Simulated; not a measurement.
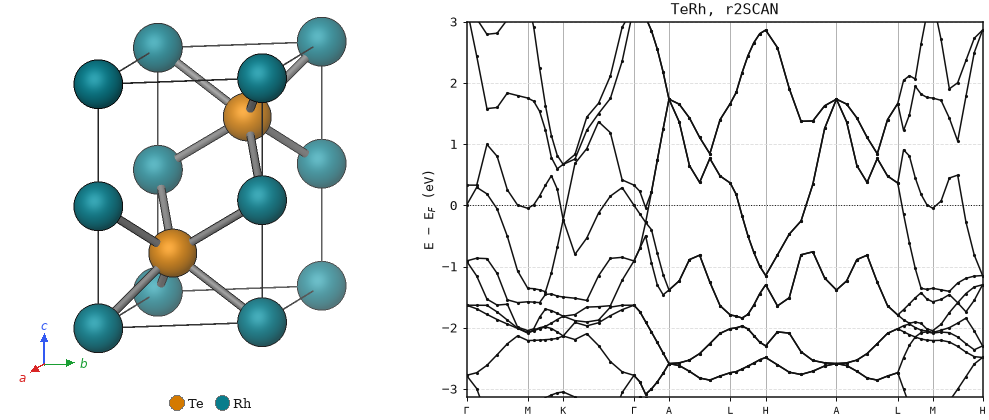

Band structure, beside the structure. Energies are counted from the Fermi level. The path runs straight from each named point to the next. The path has few k points, so lines between them are rough.

Structure: TeRh, space group P6_3/mmc (No. 194), 4 atoms in the cell.

Level of theory: DFT with r2SCAN, PAW plane waves, no spin polarisation, 10×10×6 k mesh, 500 eV cutoff, Fermi-Dirac smearing of 0.1 eV.

Q: Does this material conduct, going by its bands?

A: A metal: bands cross the Fermi level along this path.

Q: Which levels at L lie nearest to the Fermi level?

A: At L the nearest levels lie 1.79 eV below and 0.36 eV above the Fermi level.

The structure was built from a prototype or by substitution, so it need not be a known phase.

Timing: the run behind this (4 atoms in its input) took 44 s of wall time on one thread (processor not recorded). The program was a development build.
